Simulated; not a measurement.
Given this structure, the end point of a relaxation with DFT, BLYP, plane waves (420 eV) with PAW, scalar-relativistic; the starting structure was generated, so it need not be a known form of this composition, written in its standard cell:

```
CELL_PARAMETERS angstrom
6.20539 0.00000 0.00000
0.00000 6.20539 0.00000
0.00000 0.00000 6.20539
ATOMIC_POSITIONS crystal
Ta 0.75000 0.75000 0.75000
Ta 0.00000 0.50000 0.00000
Ta 0.75000 0.25000 0.25000
Ta 0.00000 0.00000 0.50000
Ta 0.25000 0.75000 0.25000
Ta 0.50000 0.50000 0.50000
Ta 0.25000 0.25000 0.75000
Ta 0.50000 0.00000 0.00000
```

Predict the [001] zone-axis pattern (300 kV, kinematic, B = 0.8 Å²).

Answer. The spots form a square net with both shortest vectors at d = 2.19 Å, 90.0° apart. They are 2 -2 0 and 2 2 0. The pattern has symmetry 4mm. The lattice centring (F) removes all reflections that break h + k = 2n, h + l = 2n; a glide plane extinguishes reflections such as 2 -4 0, 2 4 0, 4 -2 0; a screw axis and a glide plane both extinguish reflections such as 0 2 0, 2 0 0, 0 6 0.

Strongest reflections with d > 0.80 Å, one of each family (|F|² from tabulated Gaussian fits of the electron scattering factors, times a small damping for the curvature of the Ewald sphere):

```json
{"hkl": "2 2 0", "d (Å)": "2.194", "I (strongest = 100)": "100"}
{"hkl": "4 0 0", "d (Å)": "1.551", "I (strongest = 100)": "50"}
{"hkl": "4 4 0", "d (Å)": "1.097", "I (strongest = 100)": "21"}
{"hkl": "6 2 0", "d (Å)": "0.981", "I (strongest = 100)": "15"}
```

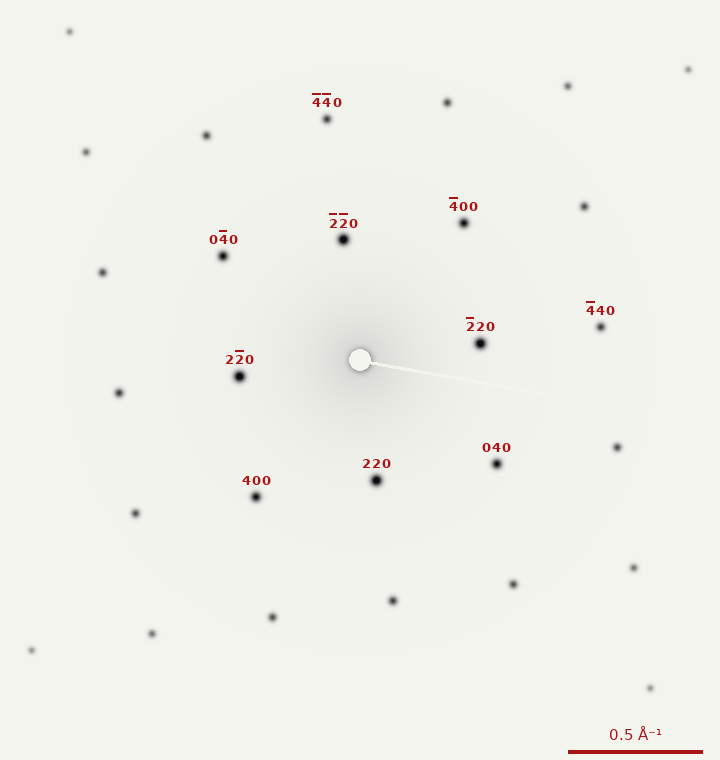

Calculated pattern, seen from the source side with [001] pointing towards the source.

The BLYP relaxation behind this (2 atoms in its input) needed 3.6 s (wall time) on 2 threads of Intel Xeon Platinum 8375C (Ice Lake). The host was shared, so the time is rough. The program was a development build.
